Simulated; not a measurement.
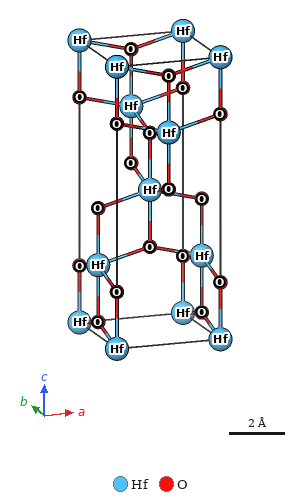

Phonons of solid HfO2 (a generated structure), space group I4₁/amd (No. 141), at the zone centre. Style: ball-and-stick. Shown: the conventional cell (2 times the calculation's cell), slightly off an axis. Lengths and directions refer to the drawn axes.

These are results of an electronic-structure code, DFT PBE, scalar-relativistic, plane waves, PAW, not measurements. Set-up: plane-wave cutoff 420 eV; k-point mesh 8 × 8 × 8; occupations fixed; no spin polarisation.

Frequencies are those without the non-analytic (LO–TO) term.

Give the spectrum at this point.

The calculation's cell holds 6 atoms, so there are 15 optical modes, in 10 levels. The optical modes span 3E_g + 2B₁g + 2E_u + A₂u + A₁g + B₂u. No level is unstable.

```csv
level,symmetry,frequency (cm⁻¹),activity
1,E_g,111,Raman-active
2,E_g,162,Raman-active
3,B₁g,214,Raman-active
4,E_u,263,infrared-active
5,A₂u,345,infrared-active
6,E_u,454,infrared-active
7,B₁g,482,Raman-active
8,A₁g,509,Raman-active
9,B₂u,533,silent
10,E_g,627,Raman-active
```

The displacement patterns (one member of each degenerate set), 6 of the levels:

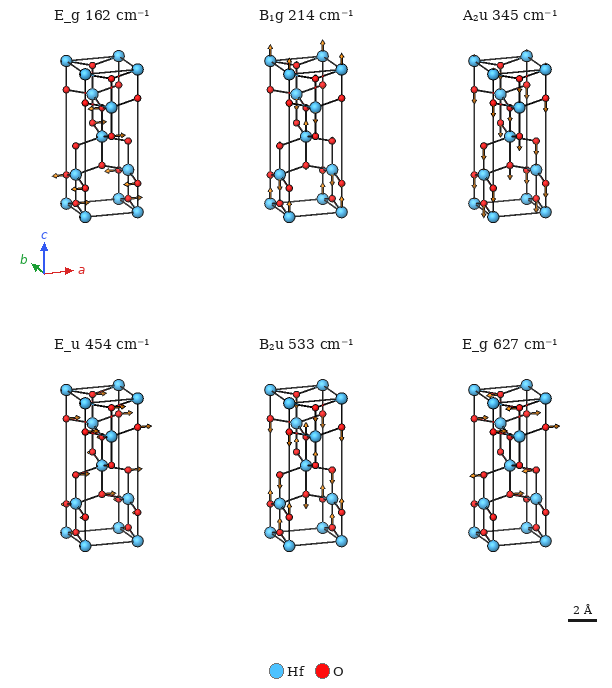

Time and hardware: the PBE phonon run behind this took 9.5 min of wall time on 4 threads of Arm Neoverse V1, with a peak memory of 4 GiB. The command was `dft run input.yaml --threads 4 --pin off --max-ram 8192MiB --backend cpu --events-out ev --progress --plain --runs-dir out`. The host was shared, so the time is rough. The program was a development build.
